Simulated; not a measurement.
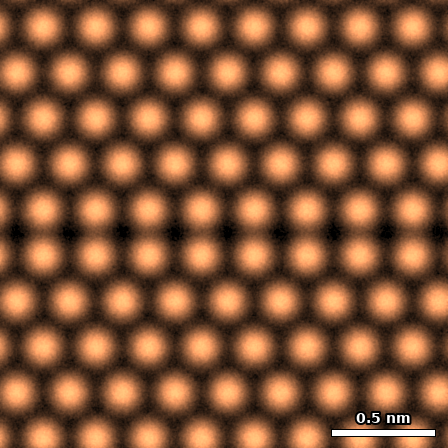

Dark-field STEM-like image of Lu (Pm-3m, No. 221) along [111]. The image is simulated as a sum over atoms of Z^1.7, blurred by a 1.30 Å probe (no channelling). The probe carries 15 % of its weight in a tail 2.5 times as wide. The display is stretched by a gamma of 0.65; percentages refer to the linear signal. Shot noise was added.

One planar defect was built into the perfect crystal by geometry alone, without relaxation. Host structure: a calculation's starting geometry; the starting structure was generated, so it need not be a known form of this composition.

**Find the planar defect and say what kind it is.**

A planar fault (a stacking fault) runs horizontally about 11 Å below the top edge. The part above it is shifted along the boundary by 1/2 of the 2.59 Å repeat of the rows (1.3 Å to the right, the same as to the left); both parts keep the same orientation.

Cost: the run behind this took 23 s on one thread of Intel Xeon Platinum 8259CL (Skylake/Cascade Lake). The host was shared, and the program was a development build.
